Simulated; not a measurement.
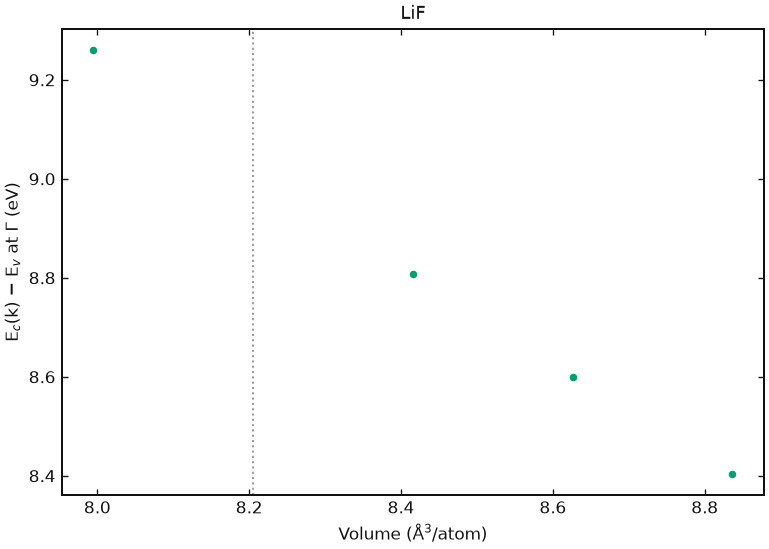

Lowest conduction level at Γ, counted from the valence-band top at Γ. One run is left out (dotted line).

System: rocksalt LiF, space group Fm-3m, 2 atoms in the primitive cell. The cell is scaled uniformly. Method: PBE, all-electron LAPW, no spin polarisation, no spin-orbit coupling, 14×14×14 k mesh, Fermi-Dirac smearing of 0.03 eV.

| volume | Γ (eV) | pressure (GPa) |
| --- | --- | --- |
| 7.99 Å³/atom | 9.26 | 3.7 |
| 8.42 Å³/atom | 8.81 | −0.1 |
| 8.63 Å³/atom | 8.60 | −1.7 |
| 8.84 Å³/atom | 8.40 | −3.0 |

### What does the missing run, at 8.21 Å³/atom, give?

A fit through the other points against the logarithm of the volume gives 9.03 eV at Γ (a straight line). The run itself gives 9.03 eV, within 0.01 eV of the estimate.

LDA, GGA and most meta-GGA functionals understate gaps.

Cost: 5 timed runs behind this (inputs of 2 atoms) needed 6.9 to 8.6 s of wall time each (median 7.2 s), on one thread (processor not recorded). The program was a development build.
